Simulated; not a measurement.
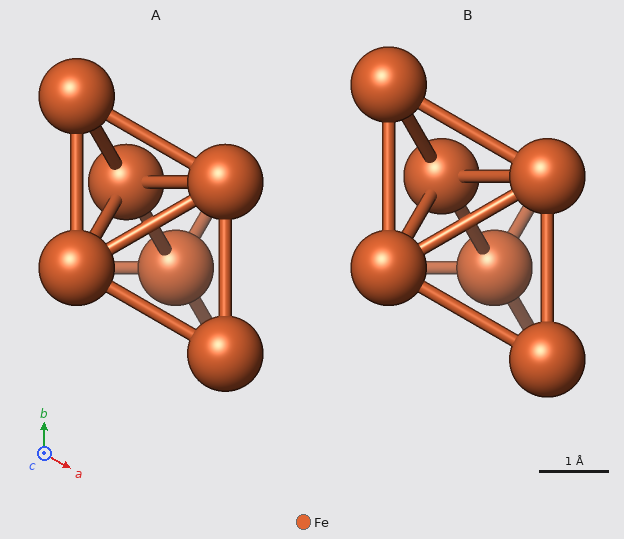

Two geometries of a crystal of Fe (built on the samarium (9R)_166 type) (coarse preliminary run), drawn at one scale. One is the start of a relaxation, the other its converged end. A ball-and-stick model of the conventional cell (3 times the calculation's cell), seen along the c axis. Lengths and directions refer to the drawn axes.

Method: DFT PBE, scalar-relativistic, plane waves, PAW. Set-up: plane-wave cutoff 420 eV; k-point mesh 9 × 9 × 9; occupations gaussian; smearing width 0.1 eV; collinear spin; cell and atoms relaxed; force threshold 0.04 eV/Å; at most 70 steps.

Which of the two is the end point?

Structure A is the relaxed one. Case: samarium (9R) type (R-3m, No. 166). The atoms keep their places relative to the cell (all moves are under 0.005 Å). The volume changes by −12.0 %, with a = b 2.694 → 2.523 Å (−6.3 %), c 19.527 → 19.583 Å (+0.3 %). Some distances before and after: Fe–Fe 2.694 → 2.523 Å, Fe–Fe 2.670 → 2.618 Å. The space group stays R-3m (No. 166). The energy falls by 111 meV per atom in 4 accepted moves (6 points after the start). The largest force component goes from 0.007 to 0.0094 eV/Å. Pressure: −14.34 GPa at the start and −0.02 GPa at the end. The line search rejected the trial step at point 2 of the run, counted from 0. At 1 point the geometry stayed and the basis and grid were re-selected for the new cell (energy shift of 1.0 meV per atom at most each time).

Cost: the PBE cell relaxation behind this (3 atoms in its input) needed 68 s (wall time) on one thread (processor not recorded). The program was a development build.
